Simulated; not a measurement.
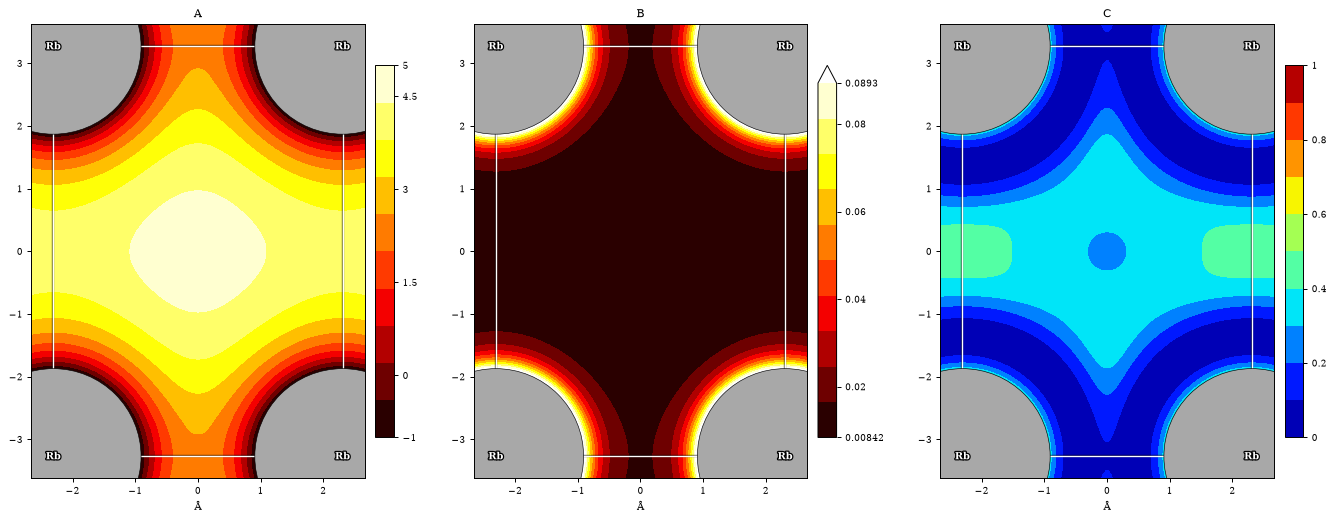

Rb: 3 fields on the (110) plane of the standardised cell, with unlabelled colour scales. Grey discs cover the atomic cores.

Space group P4/mmm (the run itself found Pmmm); a structure generated by program, which may or may not match a known phase; computed without spin polarisation.

Theory: DFT PBEsol, scalar-relativistic, plane waves, PAW.

Match the panels to the quantities (electron localisation function, electrostatic potential energy of an electron and valence pseudo-density).

Answer. Panel A: electrostatic potential energy of an electron (low next to the atoms, rising into the space between them). Panel B: valence pseudo-density. Panel C: electron localisation function. From the grid: Rb–Rb (4.62 Å): the density is about 0.02 e/Å³ at the midpoint; the ELF is about 0.10 at the midpoint: no localised pair shows between them.

The PBEsol single point behind this took 40 s (wall time) on one thread of Intel Xeon Platinum 8259CL (Skylake/Cascade Lake), with a peak memory of 0.72 GiB. The host was shared, so the time is rough. The program was a development build.
